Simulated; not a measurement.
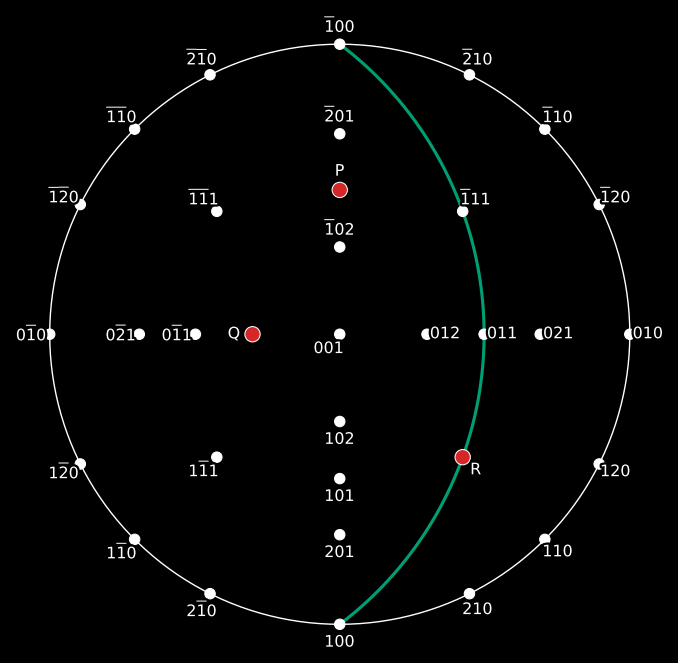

For MnO, coordinates from a relaxation at fixed volume with DFT r2SCAN, scalar-relativistic, plane waves, PAW; the starting structure was generated, so it need not be a known form of this composition: stereographic projection of plane normals (upper hemisphere) centred on (0 0 1). Geometry calculated from the standardised cell; symmetry tolerance 0.002 Å.

a = 3.381 Å, b = 3.381 Å, c = 4.472 Å, α = 90.00°, β = 90.00°, γ = 90.00°.

Q: Index the poles marked P, Q, R.

A: P is (−1 0 1), 52.9° from the centre; Q is (0 −1 2), 33.5° from the centre; R is (1 1 1), 61.9° from the centre.

Q: Which zone does the coloured great circle trace?

A: The zone [0 1 −1]: its poles satisfy k − l = 0.

Q: What is the angle between the normals of (−1 0 2) and (1 1 1), and what are their d_hkl = 1/|g|?

A: 87.2°; d = 1.865 Å and 2.108 Å.

Timing: the r2SCAN fixed-volume relaxation behind this (4 atoms in its input) took 5.9 min of wall time on 2 threads (processor not recorded). The program was a development build.
